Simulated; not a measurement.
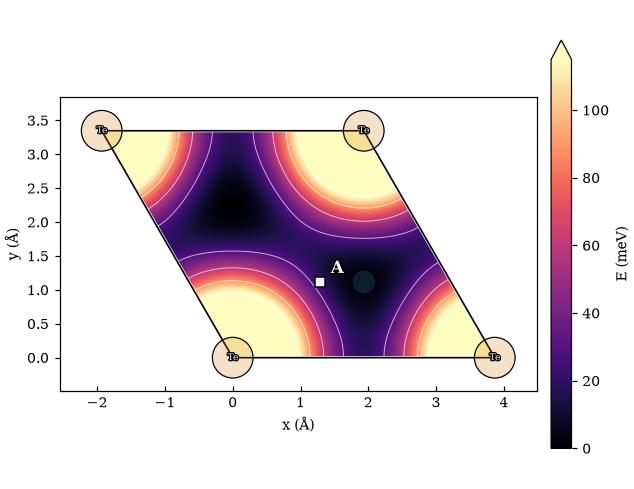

CO on a two-dimensional sheet of HfTe₂ of the 1H type (12 atoms of substrate and one adsorbate in a 2 × 2 cell). CO (O end down) is moved over the surface cell at a fixed height above a rigid substrate; the origin of the map has the adsorbate above Te5; the height is held at 2.90 Å. Places are given modulo a cell vector. The map is drawn in real space over the plane of the surface. The scan uses a 6 × 6 grid; 10 points were computed and 26 follow by symmetry. Places are given in fractions of the 1 × 1 surface cell. Energies: meV, counted from the lowest grid point. At a fixed height the lowest place need not be the adsorption site. Computed with DFT PBE+D3(BJ), scalar-relativistic, plane waves, PAW. Settings: cutoff 420 eV, k-mesh 6×6×1, gaussian smearing 0.05 eV, no spin polarisation.

In the figure: a smooth colour map with a few white contour lines, labelled circles for the atoms of the top layer and small ones for the second layer, the outline of one cell of the plane, one colour for all values above the top of the scale, the point A. Between grid points the surface is interpolated.

> Which way does the force act at A, and how strong is it?

A, at (3/6, 2/6) of the cell vectors, is not a stationary point. The computed force is 0.07 eV/Å in the plane, pointing up and right in the picture (components 0.059 and 0.038 eV/Å).

PAW datasets: the set soft_1.

Run time: a run of the calculation behind this (14 atoms in its input) needed 28 min (wall time) on 2 threads of Arm Neoverse V2. The command was `dft run input.yaml --threads 2 --pin off --max-ram 6144MiB --backend cpu --events-out ev --progress --plain --runs-dir out`. The host was shared with other jobs. The program was a development build.
